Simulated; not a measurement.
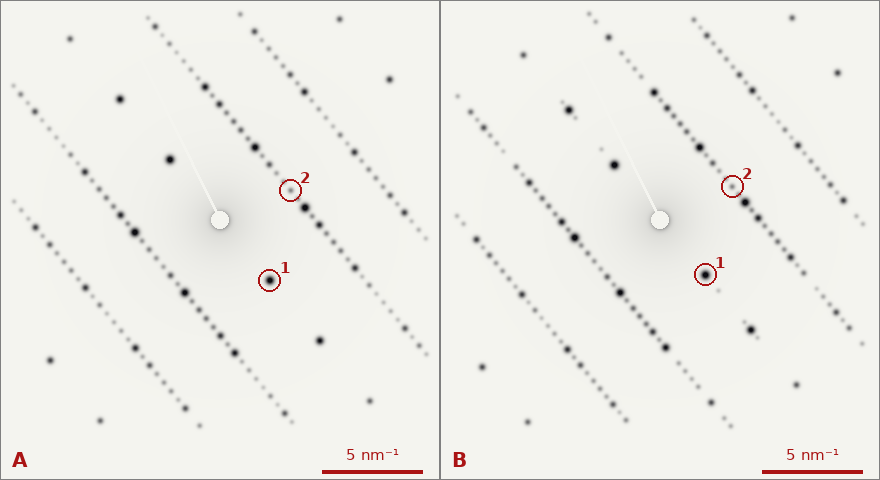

Kinematic electron diffraction patterns (120 kV, B = 0.5 Å², same scale) along [010] of the run's own cell, for the start and the end of one relaxation of TaN with the program, DFT PBE, scalar-relativistic, plane waves, PAW. k mesh 12×12×3. The start is a generated model structure, and the relaxation ends in the nearest stationary point of its symmetry, not necessarily the ground state. Spot 1 is 0 0 -7 and spot 2 is -1 0 -2 in both.

Start structure:

```
CELL_PARAMETERS angstrom
3.12987 0.00000 0.00000
-1.56494 2.71055 0.00000
0.00000 0.00000 17.77680
ATOMIC_POSITIONS crystal
Ta 0.00000 0.00000 0.00000
N 0.66667 0.33333 0.07143
Ta 0.33333 0.66667 0.14286
N 0.00000 0.00000 0.21429
Ta 0.66667 0.33333 0.28571
N 0.00000 0.00000 0.35714
Ta 0.33333 0.66667 0.42857
N 0.00000 0.00000 0.50000
Ta 0.66667 0.33333 0.57143
N 0.33333 0.66667 0.64286
Ta 0.00000 0.00000 0.71429
N 0.33333 0.66667 0.78571
Ta 0.66667 0.33333 0.85714
N 0.33333 0.66667 0.92857
```

### Which pattern belongs to the start structure, and which to the relaxed one?

A is the start: its cell gives d(1) = 2.540 Å, d(2) = 2.593 Å and an angle of 73.0°. B is the relaxed structure, with d(1) = 2.788 Å (+9.8 %), d(2) = 2.501 Å (-3.5 %) and 75.1°.

### Summarise the relaxation behind the change.

The volume changed by +0.0 % to 10.78 Å³ an atom; with the mean shift removed, the atoms moved by up to 0.06 Å relative to the cell; the space group stayed P-3m1 (No. 164); the free energy fell by 110 meV an atom. Relaxed cell: a = 2.988 Å, b = 2.988 Å, c = 19.516 Å, α = 90.00°, β = 90.00°, γ = 120.00°.

The PBE cell relaxation behind this (14 atoms in its input) took 15 min on one thread of Arm Neoverse N1, with a peak memory of 0.7 GiB. Launch command: `dft run input.yaml --threads 1 --pin off --max-ram 2560MiB --backend cpu --events-out ev --progress --plain --runs-dir out`. The host was shared, so the time is rough. The program was a development build.
